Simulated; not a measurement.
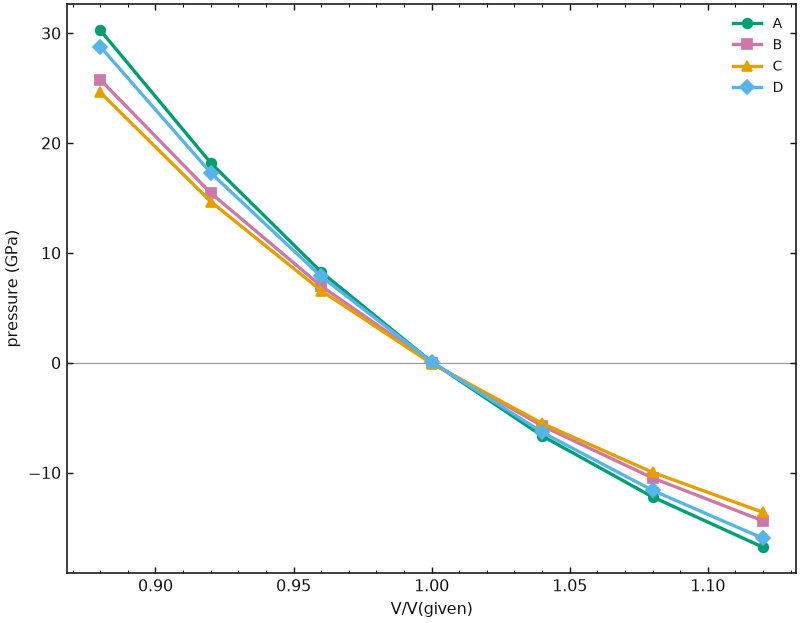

The picture above shows the pressure against V/V(given), with one curve for each functional, for Nb (space group P6/mmm). The labels are replaced by letters. In alphabetical order the cases are: BLYP; LDA; PBEsol; revPBE.

Computed with an electronic-structure code: plane-wave DFT, scalar-relativistic PAW made under PBE with cores redone for the functional, no dispersion; the given relaxed cell is scaled uniformly, energy at zero smearing counts from the unscaled cell, pressure at the given Fermi-Dirac smearing is positive in compression. All runs: no spin polarisation.

- wave cutoff: 420 eV
- smearing width: 0.1 eV

Which letter stands for which functional?

A: LDA; B: revPBE; C: BLYP; D: PBEsol.

Time and hardware: 28 timed runs behind this (inputs of 3 atoms) needed 1.1 to 3.7 s of wall time each (median 2.4 s), on 2 threads of Arm Neoverse V1 (where recorded). Some hosts were shared with other jobs. The program was a development build.
